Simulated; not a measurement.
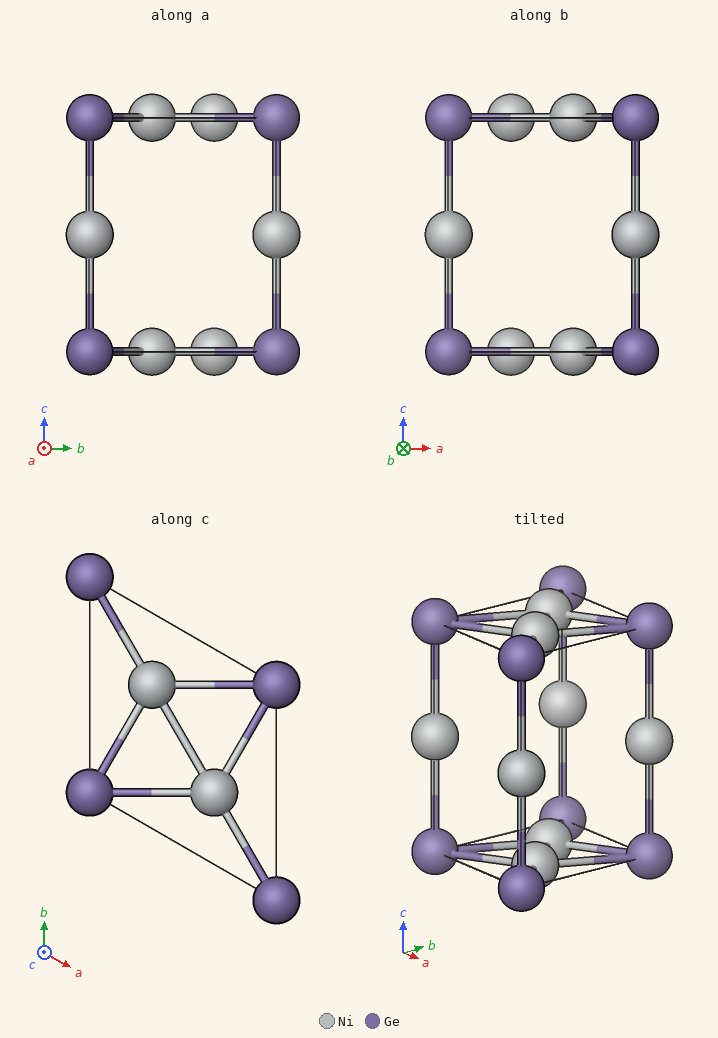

View along the a axis, along the b axis, along the c axis and slightly off an axis, drawn as a ball-and-stick model. The parallelepiped is the conventional unit cell.

Lattice parameters: a = 4.118 Å, b = 4.118 Å, c = 4.470 Å, α = 90.00°, β = 90.00°, γ = 120.00°.

Q: From the views, write a table of Wyckoff sites.

A: Space group P6/mmm (No. 191).
```
atom  site       x       y       z
  Ni    1b  0.0000  0.0000  0.5000
  Ni    2c  0.3333  0.6667  0.0000
  Ge    1a  0.0000  0.0000  0.0000
```

Provenance: a structure type filled with these elements by a generator (whether the compound takes this form wasn't checked). It is drawn as it came out of a relaxation with DFT PBE, scalar-relativistic, plane waves, PAW.

The PBE cell relaxation behind this (4 atoms in its input) took 2.8 min of wall time on one thread (processor not recorded). The program was a development build.
